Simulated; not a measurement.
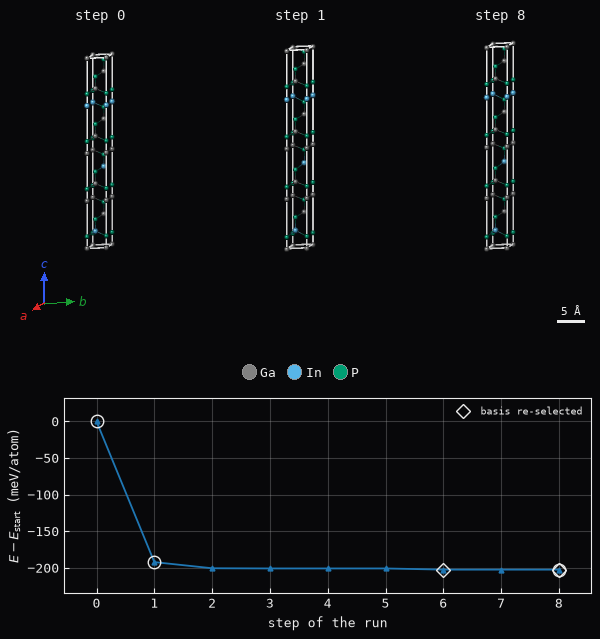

Frames of a relaxation of crystalline InGa₃P₄ (a generated structure, set up in R3m), marked on the history of the run. Style: ball-and-stick. Shown: the conventional cell (3 times the calculation's cell), slightly off an axis. Lengths and directions refer to the drawn axes.

Method: DFT, PBE, plane waves, PAW. Set-up: plane-wave cutoff 420 eV; k-point mesh 8 × 8 × 8; occupations fermi dirac; smearing width 0.02 eV; no spin polarisation; cell and atoms relaxed; force threshold 0.005 eV/Å.

Question: What happens along the run?

Answer: The largest move relative to the cell is that of a P atom, 0.17 Å along −c. Largest moves by element: P 0.17 Å, Ga 0.10 Å, In 0.02 Å. Cell: a = b 3.764 → 3.971 Å (+5.5 %), c 36.882 → 39.060 Å (+5.9 %). Volume +17.9 %. Among the contacts that change: In–P 2.305 → 2.571 Å, In–P 2.305 → 2.502 Å, Ga–P 2.305 → 2.418 Å, Ga–P 2.305 → 2.387 Å. Among the angles between lasting bonds that change: In–P–In 109.5° → 105.1°, P–In–P 109.5° → 105.1°, P–In–P 109.5° → 113.6°. The space group stays R3m (No. 160). After 6 accepted moves (8 points after the start) the energy has fallen by 202 meV per atom. Largest force component: 2.3 eV/Å at the start, 0.0015 eV/Å at the end. The pressure goes from 18.12 to 0.00 GPa. The SCF was repeated twice at an unchanged geometry on a basis and grid sized afresh for the cell, which shifted the energy by 1.6 meV per atom at most. Cost: 97 s on 4 threads of Intel(R) Xeon(R) Platinum 8259CL CPU @ 2.50GHz (Skylake/Cascade Lake), on a shared host, peak memory 0.81 GiB. From step 0 to 1: a P atom moves most (0.19 Å), volume +13.5 %, energy −192 meV per atom. From step 1 to 8: a Ga atom moves most (0.05 Å), volume +3.9 %, energy −10.3 meV per atom.

| step | E − E(0), meV/atom | largest force component, eV/Å | pressure, GPa | volume, Å³/atom | note |
| --- | --- | --- | --- | --- | --- |
| 0 | 0.00 | 2.2841 | 18.12 | 18.858 |  |
| 1 | -192.02 | 0.2656 | 2.80 | 21.398 |  |
| 2 | -200.41 | 0.0400 | 0.50 | 22.051 |  |
| 3 | -200.68 | 0.0240 | 0.07 | 22.184 |  |
| 4 | -200.68 | 0.0176 | -0.02 | 22.209 |  |
| 5 | -200.69 | 0.0007 | 0.00 | 22.204 |  |
| 6 | -202.27 | 0.0009 | 0.08 | 22.204 | same geometry, new basis |
| 7 | -202.27 | 0.0015 | 0.00 | 22.229 |  |
| 8 | -202.28 | 0.0015 | 0.00 | 22.229 | same geometry, new basis |
